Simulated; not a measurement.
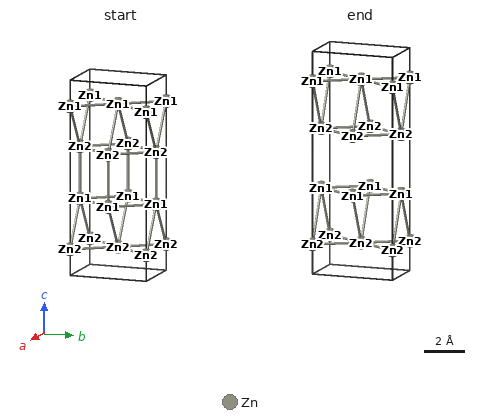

The structure of solid Zn (built on the black phosphorus_64 type) before (left) and after (right) a relaxation, at one scale.

The picture is a ball-and-stick view of the conventional cell (4 times the calculation's cell), seen slightly off an axis. Lengths and directions refer to the drawn axes.

Case: black phosphorus type (Cmce, No. 64).

The calculation used DFT r2SCAN, scalar-relativistic, plane waves, PAW.

The input:
```yaml
crystal:
  lattice:
    - [0.0, 2.0772083869, 5.1038802446]
    - [1.4585444242, 0.0, 5.1038802446]
    - [1.4585444242, 2.0772083869, 0.0]
  atoms:
    - { symbol: Zn, position: [0.8661152564, 0.8661152564, 0.1338847436] }
    - { symbol: Zn, position: [0.1338847436, 0.1338847436, 0.8661152564] }
basis:
  ecutwfc: 500
kpoints:
  mp_grid: { grid: [24, 24, 24] }
hamiltonian:
  xc: r2scan
scf:
  occupations: { method: gaussian, width: 0.1 }
output:
  forces: true
  stress: true
  eigenvalues: true
relax:
  adjacent_minimum: "off"
  f_tol: 0.01
  max_steps: 80
  cell: { stress_tol: 0.05 }
```

### Describe what moved and what it gained.

The largest moves relative to the cell, 0.004 Å, are those of Zn1 and Zn2. Zn2 goes along −c. The drawn cell changes as follows: a 2.917 → 2.556 Å (−12.4 %), b 4.154 → 4.363 Å (+5.0 %), c 10.208 → 11.646 Å (+14.1 %); the volume changes by +5.0 %. Near-neighbour distances that change, for instance: Zn1–Zn2 2.733 → 3.110 Å, Zn1–Zn1 2.917 → 2.556 Å, Zn1–Zn2 (another image) 2.783 → 2.999 Å, Zn1–Zn1 (another image) 2.538 → 2.528 Å. Bond angles that change, for instance: Zn1–Zn1–Zn1 109.8° → 119.3°, Zn1–Zn1–Zn1 70.2° → 60.7°, Zn1–Zn1–Zn2 72.5° → 77.6°. The space group stays Fmmm (No. 69). After 8 accepted moves (12 points after the start) the energy has fallen by 66.7 meV per atom. The largest force component goes from 0.0033 to 0.0004 eV/Å. Pressure: 0.36 GPa at the start and 0.00 GPa at the end. The line search rejected the trial steps at points 5, 7 of the run, counted from 0. The SCF was repeated twice at an unchanged geometry on a basis and grid sized afresh for the cell, which shifted the energy by 1.0 meV per atom at most. The run took roughly 40 core-minutes on a shared host.
